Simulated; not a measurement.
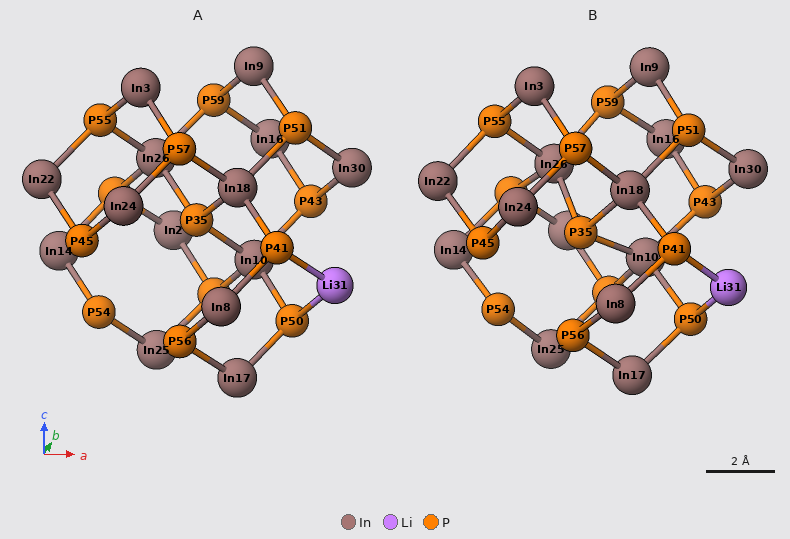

Two geometries of a defect cell of composition In₃₀LiP₃₂, drawn at one scale. One is the start of a relaxation, the other its converged end. The picture is a ball-and-stick view of the atoms within 5.8 Å of the atom that moves most (axes of the cell of the calculation (origin shifted)), seen from a free direction.

Method: DFT, PBEsol, PAW, plane waves. Set-up: plane-wave cutoff 420 eV; k-point mesh 1 × 1 × 1; mesh shifted by (0.25, 0.25, 0.25); collinear spin; atoms relaxed in a fixed cell; force threshold 0.03 eV/Å; at most 80 steps.

Which of the two is the end point?

Structure B is the relaxed one. The energy falls by 0.948 eV per cell of the calculation in 6 geometry steps. Largest force component: 0.78 eV/Å at the start, 0.017 eV/Å at the end. A P atom moves most: 0.53 Å along [−1 −1 −1]. By element the largest moves are P 0.53 Å, In 0.23 Å, Li 0.07 Å. The lattice vectors keep their values. Near-neighbour distances that change, for instance: Li–P 2.616 → 2.454 Å, Li–P 2.578 → 2.455 Å, In–P 2.477 → 2.560 Å, In–P 2.515 → 2.585 Å. Among the angles between lasting bonds that change: P–In–P 108.9° → 123.5°, P–In–P 108.3° → 122.5°, P–In–P 109.0° → 122.5°. The program noted that the starting moments weren't kept. The run took 12 s on 1 × NVIDIA GB200 with 8 threads of Arm Neoverse-V2, peak memory 2.1 GiB.
